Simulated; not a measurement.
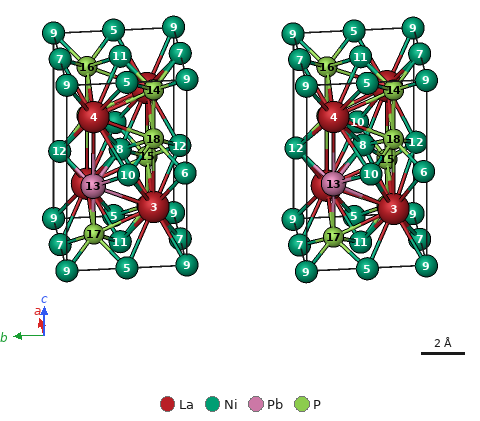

Two geometries of a defect cell of composition La₄Ni₈P₇Pb, drawn at one scale. One is the start of a relaxation, the other its converged end. A ball-and-stick model of the cell of the calculation (origin shifted), seen from a free direction.

Level of theory: DFT PBE, scalar-relativistic, plane waves, PAW. (plane-wave cutoff 420 eV; k-point mesh 4 × 4 × 2; occupations gaussian; smearing width 0.05 eV; mesh shifted by (0.5, 0.5, 0.5); no spin polarisation; atoms relaxed in a fixed cell; force threshold 0.03 eV/Å; at most 40 steps)

### Which geometry has the lower energy?

The right one is the relaxed one. Atoms near the defect were shaken at random by about 0.03 Å in each direction, so part of the fall in energy undoes that. The energy falls by 1.611 eV per cell of the calculation in 4 geometry steps. The largest force component goes from 2.8 to 0.0061 eV/Å. The largest move is that of a Ni atom, 0.30 Å along [3 −3 1]. Largest moves by element: Ni 0.30 Å, P 0.17 Å, Pb 0.13 Å, La 0.10 Å. The lattice vectors keep their values. Some distances before and after: P–Pb 2.496 → 2.789 Å, La–Ni 3.056 → 3.328 Å, La–P 3.563 → 3.801 Å, Ni–Pb 2.315 → 2.539 Å. Cost: 2.2 min on 8 threads of Arm Neoverse V1, on a shared host, peak memory 2.1 GiB.

Limits of the set-up: the periodic images lie only 5.7 Å apart, so the values are limited by the cell's size; an element that often carries a moment was run without spin polarisation.
